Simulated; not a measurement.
System: CdO.

Input

```
crystal:
  lattice:
    - [2.8885738821, 0.0, 0.0]
    - [0.0, 2.8885738821, 0.0]
    - [0.0, 0.0, 2.8885738821]
  atoms:
    - { symbol: Cd, position: [0.0, 0.0, 0.0] }
    - { symbol: O, position: [0.5, 0.5, 0.5] }
kpoints:
  mp_grid: { grid: [6, 6, 6] }
hamiltonian:
  xc: r2scan
scf:
  occupations: { method: fermi_dirac, width: 0.02 }
  n_extra_bands: 4
output:
  forces: true
  stress: true
  eigenvalues: true
  write_density: true
  write_potential: true
  elf: true
  volumetric_format: npy
```

Command:

```sh
dft run input.yaml --threads 4 --pin off --max-ram 3686MiB --backend cpu --events-out ev --progress --plain --runs-dir out
```

Below, planes, directions and counts refer to the conventional cell (a = 2.89 Å, b = 2.89 Å, c = 2.89 Å, α = 90.00°, β = 90.00°, γ = 90.00°).

Space group Pm-3m; started from the CsCl prototype, which need not be the ambient phase.

Computed with an electronic-structure code, DFT, r2SCAN, plane waves, PAW.

Predict the valence pseudo-density and electron localisation function between the atoms.

Cd–O (2.50 Å): ρ is about 0.26 e/Å³ halfway; the ELF is about 0.10 at the midpoint; no shared electron pair shows on this line.

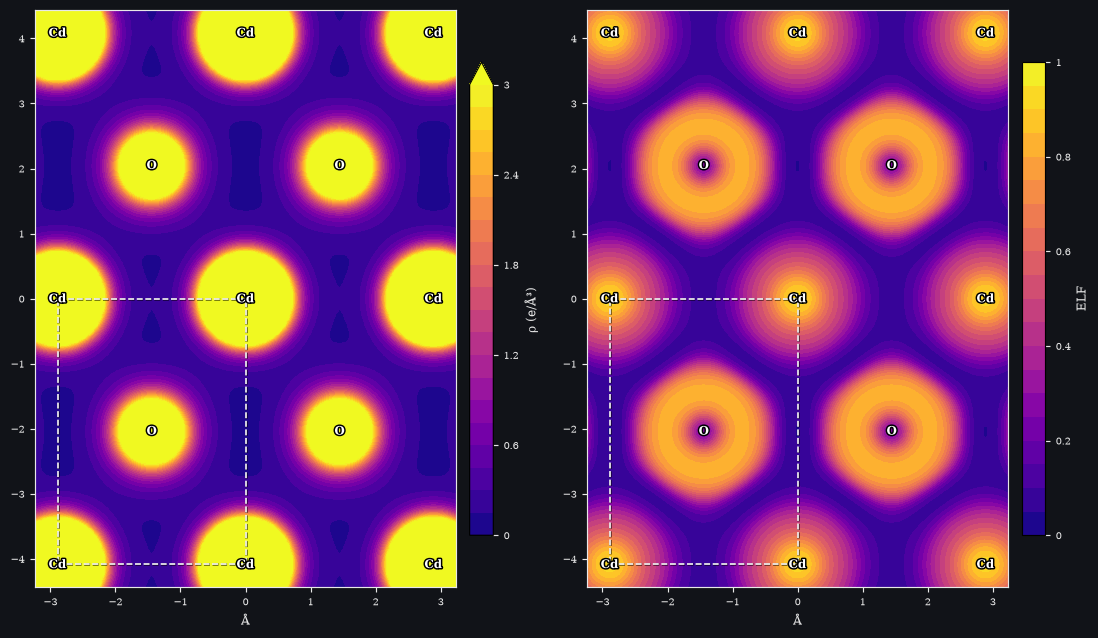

Computed valence pseudo-density and electron localisation function on the (11̄0) plane of the conventional cell, in this order. 

In a PAW calculation such maps are meaningful between the atoms, not at the nuclei.

The r2SCAN single point behind this (2 atoms in its input) took 7.9 s on 4 threads (processor not recorded). The program was a development build.
